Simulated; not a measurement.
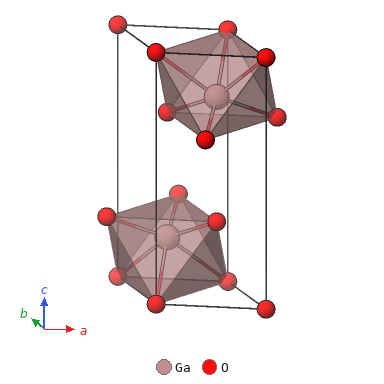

System: Ga₂O₃, space group P-3m1 (No. 164) (cell built by us, not taken from a database). The picture shows the conventional cell.

Input file:
```
crystal:
  lattice:
    - [2.9928036924, 0.0, 0.0]
    - [-1.4964018462, 2.5918440261, 0.0]
    - [0.0, 0.0, 6.9956666551]
  atoms:
    - { symbol: Ga, position: [0.3333333333, 0.6666666667, 0.1994346921] }
    - { symbol: Ga, position: [0.6666666667, 0.3333333333, 0.8005653079] }
    - { symbol: O, position: [0.0, 0.0, 0.0] }
    - { symbol: O, position: [0.3333333333, 0.6666666667, 0.6959936415] }
    - { symbol: O, position: [0.6666666667, 0.3333333333, 0.3040063585] }
kpoints:
  mp_grid: { grid: [9, 9, 4] }
hamiltonian:
  xc: pbesol
scf:
  occupations: { method: fixed }
phonons:
  method: dfpt
  dielectric: true
  qpoints: [[0, 0, 0]]
  rigid_motions: translations
```

Command:
```bash
dft run input.yaml --threads 2 --pin off --max-ram 20275MiB --backend cpu --events-out ev --progress --plain --runs-dir out
```

Method: perturbation theory at the zone centre of a relaxed insulator, optical modes (intensities summed over a level), dielectric tensors and Born charges, a negative frequency is imaginary, spin-unpolarised plane waves. Level: PBEsol.

periodic directions 3; potentials PAW; wave cutoff 420 eV; k mesh 9×9×4.

What does the calculation give for the infrared spectrum of the zone-centre phonons?

Two modes are imaginary, the softest at 84.3i cm⁻¹, so the structure is dynamically unstable. The strongest infrared line is at 539.3 cm⁻¹, followed by 398.7 (34 % of it).

```json
{"frequency (cm⁻¹)": "-84.3", "degeneracy": "2", "infrared ((debye/Å)²/amu)": "25.5"}
{"frequency (cm⁻¹)": "71.8", "degeneracy": "2", "infrared ((debye/Å)²/amu)": "0"}
{"frequency (cm⁻¹)": "204.7", "degeneracy": "1", "infrared ((debye/Å)²/amu)": "0"}
{"frequency (cm⁻¹)": "398.7", "degeneracy": "1", "infrared ((debye/Å)²/amu)": "11.5"}
{"frequency (cm⁻¹)": "532.5", "degeneracy": "1", "infrared ((debye/Å)²/amu)": "0"}
{"frequency (cm⁻¹)": "533.0", "degeneracy": "1", "infrared ((debye/Å)²/amu)": "0.336"}
{"frequency (cm⁻¹)": "539.3", "degeneracy": "2", "infrared ((debye/Å)²/amu)": "34.3"}
{"frequency (cm⁻¹)": "542.1", "degeneracy": "2", "infrared ((debye/Å)²/amu)": "0"}
```

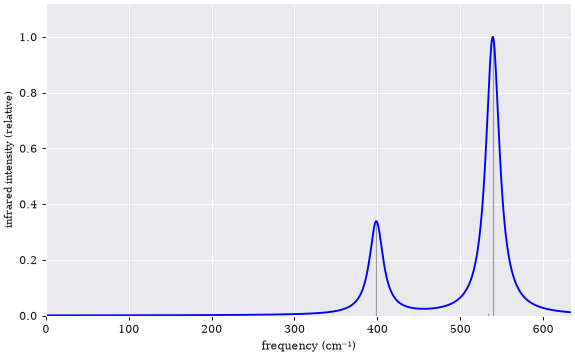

Lines are broadened by Lorentzians of 20 cm⁻¹ full width; the spectrum is scaled to its strongest line. These are zero-field (TO) frequencies; inactive modes don't show. Modes with imaginary frequency are left out of the spectrum.

Time and hardware: the PBEsol phonon run behind this took 1.8 min of wall time on 2 threads of AMD EPYC 7R13 (Zen 3), with a peak memory of 1.3 GiB. The host was shared, and the program was a development build.
